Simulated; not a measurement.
## Band-structure calculation of BP

BP (Imm2, 2 atoms in the cell), computed with DFT, r2SCAN, plane waves, PAW, no spin polarisation.

The structure was built on a prototype by a generator. The geometry comes from this level: r2SCAN (a point of a series of strains). It belongs to a series of runs on one base structure; here: shear_xy strain -3.1%. Figures and captions count atoms from 1; the log counts them from 0 in places.

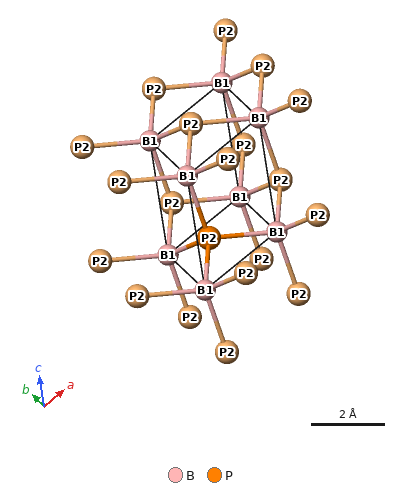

*The input geometry (ball-and-stick view of the reduced cell, seen slightly off an axis; neighbours outside the cell are drawn fainter; atoms are numbered from 1 in the order of the input).*

Input:
```yaml
crystal:
  lattice:
    - [-0.0347052298, 2.2683156724, 2.2683156724]
    - [2.2683156724, -0.0347052298, 2.2683156724]
    - [2.2336104426, 2.2336104426, 0.0]
  atoms:
    - { symbol: B, position: [-0.0011796632, -0.0011796632, 0.0011796632] }
    - { symbol: P, position: [0.2511796632, 0.2511796632, 0.2488203368] }
kpoints:
  mp_grid: { grid: [10, 10, 10] }
  band_path:
    path:
      - [0.0, 0.0, 0.0]
      - [-0.5, -0.5, 0.0]
      - [-0.375, -0.375, 0.25]
      - [-0.375, 0.0, 0.375]
      - [0.0, 0.0, 0.5]
      - [-0.5, -0.25, 0.25]
      - [0.450521, 0.450521, 0.0]
    npoints: 1
hamiltonian:
  xc: r2scan
scf:
  occupations: { method: fixed }
  n_extra_bands: 4
output:
  forces: true
  stress: true
  eigenvalues: true
  write_density: true
  write_potential: true
  elf: true
  volumetric_format: npy
```

Machine: 4 threads of an Arm (aarch64) CPU, shared host.

Launch command:
```bash
dft run input.yaml --threads 4 --pin off --max-ram 3686MiB --backend cpu --events-out ev --progress --plain --runs-dir out
```

What the program printed:
```
scf.n_extra_bands = 4 over 4 filled bands (N_el = 8.0): the run solves 8 bands
Engine: dft, aarch64-unknown-linux-gnu
Pseudopotentials: kind: paw
Pseudopotential: B, paw, valence charge 3, recommended cutoff 500 eV (meta_gga), B.paw
Pseudopotential: P, paw, valence charge 5, recommended cutoff 500 eV (meta_gga), P.paw
Functional definition: r2SCAN
  parameter k0 = 0.174
  parameter k1 = 0.065
  parameter a1 = 4.9479
  exchange = r2scan_x(k0 = k0, k1 = k1, a1 = a1)
  correlation = r2scan_c
Crystal: 2 atoms, lattice volume = 23.337 Å³
Basis set: ecut = 500 eV, 593 PW (Γ), exchange–correlation on 96×96×96 points (64 copies of the dense FFT grid, shifted against one another)
Bands: 8, of which v1, the nominal top of the filled ones, is band 4 counted from 1 (3 counted from 0)
Symmetry: 4 space group operations
Space group: Imm2 (ITA 44), of the structure as read, at distance tolerance 2.9e-5 Å
k-points: 171 of 1000 (time reversal used)
Non-local potential: B, projectors of the file, l = 0: 2, l = 1: 2, l = 2: 1
Non-local potential: P, projectors of the file, l = 0: 2, l = 1: 2, l = 2: 2
PAW form: soft (Blöchl's): semilocal exchange-correlation on the pseudo side does not see the compensation charge
PAW frozen core: B, regenerated for the run's functional (the file was generated under x = pbe(κ = 0.804, μ = 0.2195149727645171), c = pbe(β = 0.06672455060314922))
PAW frozen core: P, regenerated for the run's functional (the file was generated under x = pbe(κ = 0.804, μ = 0.2195149727645171), c = pbe(β = 0.06672455060314922))
PAW one-centre angular grid: B, 302 points (default); XC on 160 Gauss nodes
PAW one-centre angular grid: P, 302 points (default); XC on 160 Gauss nodes
Initial density: superposition of atomic densities (neutral atoms: chi_scale 0, normalization atom), corrected by the library's trained network
Initial wavefunctions: pseudopotential atomic-orbital guess
Functional: x = r2scan, c = r2scan; τ floored in thin density (d = 2e-4 eV/Å³)
SCF iter   1: F=—  HF=-916.637653 eV  |F-HF|=—  |Δ(HF+E_count)|=         —  Δρ=4.40e-3  dr2=2.27e-3  dr2_τ=1.31e-1  ethr=1.77e-3  ⟨swp⟩=5.1  Hψ=10084  notcnv=0  defer=327
preconditioner: auto → none  [insulator: Δε(μ)=1.130 eV  Ē_g=13.609 eV  n_scr=0 (ndim 8)  ℏωp=21.7 eV  f_vac=0.000  ε∞_Penn≈3.6]
SCF iter   2: F=—  HF=-916.673576 eV  |F-HF|=—  |Δ(HF+E_count)|=   3.59e-2  Δρ=2.93e-3  dr2=9.33e-4  dr2_τ=3.90e-5  ethr=2.84e-5  ⟨swp⟩=3.0  Hψ=4072  notcnv=0  defer=340
SCF iter   3: F=—  HF=-916.673728 eV  |F-HF|=—  |Δ(HF+E_count)|=   1.52e-4  Δρ=9.44e-4  dr2=2.35e-4  dr2_τ=1.63e-5  ethr=1.17e-5  ⟨swp⟩=2.9  Hψ=2375  notcnv=0  defer=342
SCF iter   4: F=—  HF=-916.673667 eV  |F-HF|=—  |Δ(HF+E_count)|=   6.07e-5  Δρ=2.81e-4  dr2=1.00e-5  dr2_τ=6.60e-7  ethr=2.93e-6  ⟨swp⟩=2.4  Hψ=2089  notcnv=0  defer=338
SCF iter   5: F=—  HF=-916.673669 eV  |F-HF|=—  |Δ(HF+E_count)|=   1.81e-6  Δρ=4.52e-5  dr2=2.07e-7  dr2_τ=2.40e-8  ethr=1.25e-7  ⟨swp⟩=2.1  Hψ=2028  notcnv=0  defer=318
SCF iter   6: F=-916.673669 eV  HF=-916.673669 eV  |F-HF|=5.44e-9  |Δ(HF+E_count)|=   5.97e-8  Δρ=7.81e-6  dr2=6.17e-9  dr2_τ=4.69e-10  ethr=1.25e-9  ⟨swp⟩=12.5  Hψ=11377  notcnv=0
SCF 1 converged in 6 iterations: F = -916.673669 eV  dr2 = 6.17e-9
  greatest PAW one-centre occupation: 0.773 electrons in one spin orbital (limit 2), on the P atom at site 1 (counted from 0), in its partial waves of l = 0
NSCF: frozen V_eff on 7 k-points
SCF converged after 6 iterations
Free energy (F): -916.673669 eV
Harris-Foulkes:  -916.673669 eV  (|F-HF|=5.44e-9)
Internal energy: -916.673669 eV  (E = F + TS)
E sigma→0 (E₀):  -916.673669 eV
Fermi energy:    9.384309 eV
--- Per-component energies (eV) ---
  E_band       = 19.183068
  E_kinetic    = 121.508371
  E_local      = -66.770878  (includes V_loc(G=0)·N_el)
  E_nonlocal   = 44.169182
  E_hartree    = 17.051117
  E_xc         = -91.103520
  E_vxc        = -108.137984  (∫ρ·V_xc dr)
  E_paw        = -655.834235  (= ΣΔE_a)
  E_vpaw       = -10.621930  (= ΣTr[D̂ρ^β])
  E_aug_tail   = -0.000001  (compensation charges beyond the density's cutoff)
  E_vtau       = 4.934129  (kinetic-family band-sum trace: ∫τ·v_τ [+ j·A + Jᵃ·Aᵃ] dr)
  E_ewald      = -285.584421
  E_core_change = -0.109284  (= ΣΔE_core)
  E_smearing   = -0.000000  (= −TS)
  E_closure    = -0.000000  (closes the sum)
  Σ components = -916.673669   (vs F -916.673669, Δ=0.00e0)
--- Forces (eV/Å), atoms counted from 1 ---
  atom   1  B     -0.00000000     0.00000000    -0.00113945
  atom   2  P      0.00000000     0.00000000     0.00111734
  max |Σ_I F_I| component: 2.21e-5 eV/Å
--- Stress (GPa, compression-positive) ---
        0.185330       6.045804       0.000000
        6.045804       0.185330      -0.000000
        0.000000      -0.000000      -0.026702
  P = ⅓ Tr σ = 0.1147 GPa (1.147 kbar)
--- Band table (eV; the first three rows and the last of 171) ---
  k-point 0: bands = ["-7.0384", "9.1271", "9.2380", "9.3843", "12.5897", "12.8112", "13.1249", "17.2944"]
  k-point 1: bands = ["-6.8441", "8.0074", "8.8004", "8.9491", "13.0530", "13.2250", "13.5112", "17.8689"]
  k-point 2: bands = ["-6.2681", "5.5466", "8.1950", "8.3139", "13.4457", "13.8665", "14.1773", "19.0813"]
  k-point 170: bands = ["-1.8789", "0.1034", "4.6363", "5.1581", "10.5612", "11.3458", "22.0901", "22.3564"]
```

File bands.tsv:
```
# k_distance	band_0	band_1	band_2	band_3	band_4	band_5	band_6	band_7
# fermi_ev = 9.384309
# lock_threshold_ev = 1e-6
# [0, 0, 0] at k_distance = 0.000000
# [-0.5, -0.5, 0] at k_distance = 1.384989
# [-0.375, -0.375, 0.25] at k_distance = 1.882265
# [-0.375, 0, 0.375] at k_distance = 2.721946
# [0, 0, 0.5] at k_distance = 3.561626
# [-0.5, -0.25, 0.25] at k_distance = 4.541133
# [0.450521, 0.450521, 0] at k_distance = 7.263663
# levels_relative_to = fermi_ev
# free_energy_ev = -916.673669
# largest_residual_norms_ev = 6.099e-4 1.194e-3 1.066e-3 9.981e-4 1.347e-3 2.211e-3 2.141e-3 1.607e-3
0.000000	-16.422706	-0.257185	-0.146342	0.000000	3.205421	3.426884	3.740620	7.910090
1.384989	-11.263165	-9.280959	-4.748003	-4.226237	1.176918	1.961502	12.705819	12.972127
1.882265	-11.159236	-8.865510	-6.598668	-4.071581	1.944192	6.792448	10.239216	10.986714
2.721946	-11.275573	-8.839850	-6.652773	-3.846625	2.239839	6.284527	10.138819	11.153025
3.561626	-12.791567	-9.647403	-2.142743	-2.090638	3.738625	4.653872	4.890419	10.634867
4.541133	-10.979266	-8.752662	-6.079977	-5.872006	5.550370	7.002141	7.461757	8.060076
7.263663	-11.731948	-8.741516	-4.688401	-4.168310	1.171431	2.123006	12.374061	12.601356
```

File rho_z.tsv:
```
# z_ang	rho[e/angstrom^3]
# format = dft-planar-average/11
# lattice	-0.034705230	2.268315672	2.268315672
# lattice	2.268315672	-0.034705230	2.268315672
# lattice	2.233610443	2.233610443	0.000000000
# sites	2
# site	5	0.000000000	0.000000000	-0.005351697
# site	15	1.116805221	1.116805221	1.139509533
0.000000	4.497973e-1
0.131617	4.913643e-1
0.263234	5.176842e-1
0.394850	5.223745e-1
0.526467	5.051021e-1
0.658084	4.711101e-1
0.789701	4.285495e-1
0.921317	3.859064e-1
1.052934	3.496661e-1
1.184551	3.221371e-1
1.316168	3.010779e-1
1.447784	2.821504e-1
1.579401	2.625141e-1
1.711018	2.426541e-1
1.842635	2.254043e-1
1.974251	2.138353e-1
2.105868	2.099891e-1
2.237485	2.148300e-1
2.369102	2.285077e-1
2.500718	2.503951e-1
2.632335	2.794179e-1
2.763952	3.147466e-1
2.895569	3.559879e-1
3.027185	4.021944e-1
```

File v_z.tsv:
```
# z_ang	v_es[eV]	v_tot[eV]
# format = dft-planar-average/11
# xc	r2scan
# density_cutoff_ev	2000
# datasets	B=:simpson_from_first_knot:soft:shift=0	P=:simpson_from_first_knot:soft:shift=0
# lattice	-0.034705230	2.268315672	2.268315672
# lattice	2.268315672	-0.034705230	2.268315672
# lattice	2.233610443	2.233610443	0.000000000
# sites	2
# site	5	0.000000000	0.000000000	-0.005351697
# site	15	1.116805221	1.116805221	1.139509533
0.000000	-2.263284e0	-1.535441e1
0.131617	-4.035816e0	-1.753245e1
0.263234	-5.352199e0	-1.906995e1
0.394850	-6.044561e0	-1.988977e1
0.526467	-6.096557e0	-2.001161e1
0.658084	-5.648746e0	-1.947573e1
0.789701	-4.889671e0	-1.834755e1
0.921317	-3.891804e0	-1.675972e1
1.052934	-2.553251e0	-1.481630e1
1.184551	-7.515258e-1	-1.237221e1
1.316168	1.451759e0	-9.516121e0
1.447784	3.831367e0	-6.648818e0
1.579401	6.090769e0	-3.953586e0
1.711018	7.930667e0	-1.698048e0
1.842635	9.182039e0	-1.912925e-1
1.974251	9.857682e0	6.326725e-1
2.105868	1.008281e1	9.118103e-1
2.237485	9.882583e0	6.425164e-1
2.369102	9.142672e0	-3.676400e-1
2.500718	7.804623e0	-2.267736e0
2.632335	5.979373e0	-4.695797e0
2.763952	3.916977e0	-7.282503e0
2.895569	1.819594e0	-1.001791e1
3.027185	-2.580137e-1	-1.277919e1
```

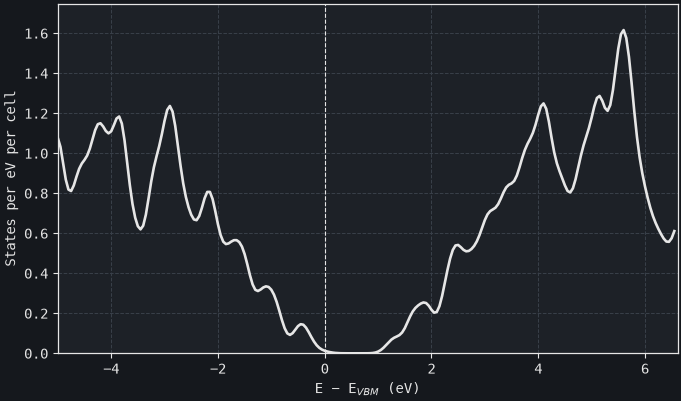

*Density of states (the curve is built from the levels of the k mesh with Gaussians 0.3 eV wide, which also blur the band edges), with energies from the valence-band top.*

There is a gap of 1.18 eV on the k-point mesh. Small ripples come from the finite k-point mesh.

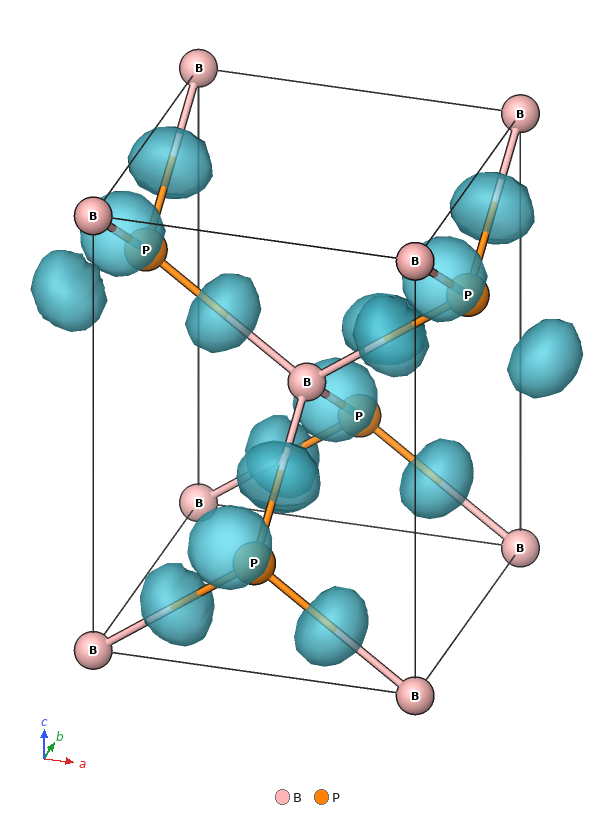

*Isosurface of the ELF at 0.9 (cyan), seen at an oblique angle. Only the valence region is drawn (cores and ρ < 0.01 e/Å³ removed). Sticks mark near contacts. The outline is the cell set on symmetry axes.*

Along the contacts the grid gives the following. B–P (1.95 Å): the ELF peaks at about 0.95 between the atoms (a shared electron pair). The fields are those of the smooth PAW valence density.

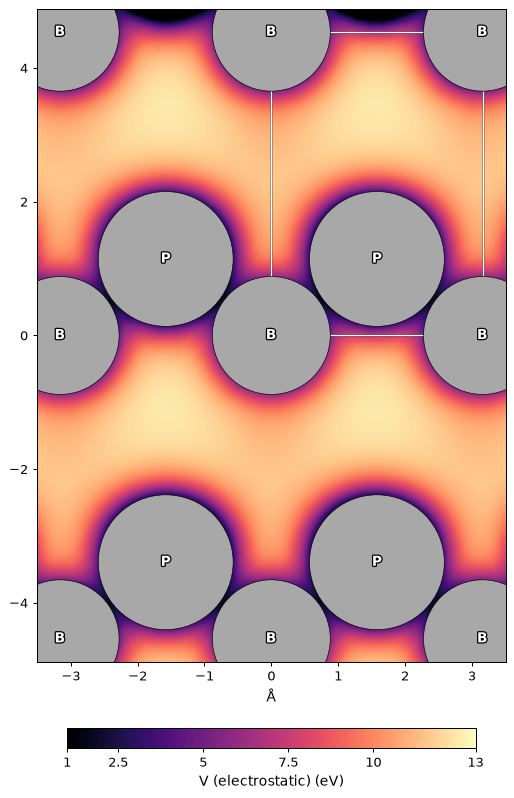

*Electrostatic potential energy of an electron on the (010) plane of the conventional cell. Grey discs, where drawn, cover atomic cores.*

The section cuts through B and P sites. Outside the cores the potential energy rises away from the atoms and is highest about 1.9 Å from the nearest atoms; outside the discs it spans about 11 eV, and its zero is arbitrary.

Results in brief:

- outcome: converged
- space group (tolerance 0.01 Å): Imm2 (44)
- electrons treated: 8
- free energy: −916.6737 eV
- Fermi energy: 9.384 eV
- gap on the k-point mesh: 1.18 eV
- pressure: 0.11 GPa
- largest force (length of the vector): 0.001 eV/Å
- wall time: 3.2 s (CPU time 12 s)
- peak memory: 0.41 GiB
